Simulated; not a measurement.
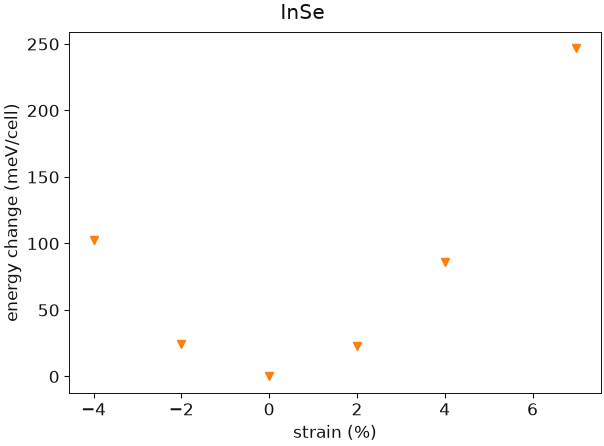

**Figure.** Energy change against strain for InSe (a slab or sheet, periodic in two directions).

The energy rises on both sides of the starting structure, which is therefore the lowest of these points. The energy change is 102 meV/cell at strain −4 % and 247 meV/cell at 7 %; the lowest computed point is at strain 0 % (0 meV/cell), and no other minimum shows among the points.

How it was computed, with an electronic-structure code: a free-standing sheet under strain in its plane, atoms relaxed at each strain, energy counts from the given unstrained cell, the sheet is isolated along c, plane waves with PAW datasets, Γ-centred k mesh. Level: PBE with D3(BJ), no spin polarisation.

wave cutoff 420 eV; k mesh 12×12×1; occupations Gaussian; smearing width 0.02 eV; boundary isolated; strain kind biaxial.

Structure:
```yaml
crystal:
  lattice:
    - [4.02700, 0.00000, 0.00000]
    - [-2.01350, 3.48750, 0.00000]
    - [0.00000, 0.00000, 34.00000]
  atoms:
    - { symbol: In, position: [0.00000, 0.00000, 0.54111] }
    - { symbol: In, position: [0.00000, 0.00000, 0.45889] }
    - { symbol: Se, position: [0.33333, 0.66667, 0.57921] }
    - { symbol: Se, position: [0.33333, 0.66667, 0.42079] }
```

Caveats: a crossing between the sampled k points may be missed; xc potential rough in thin density.

Wall time of the runs with 4 atoms in the input: PBE+D3(BJ) cell relaxation, 35 s on 2 threads of Intel Xeon Platinum 8488C (Sapphire Rapids); PBE+D3(BJ) relaxation (5 runs), 77 s to 2.4 min each on 2 threads of Intel Xeon Platinum 8259CL (Skylake/Cascade Lake). The times give a sense of scale, and aren't a controlled comparison. The hosts were shared with other jobs. The program was a development build.
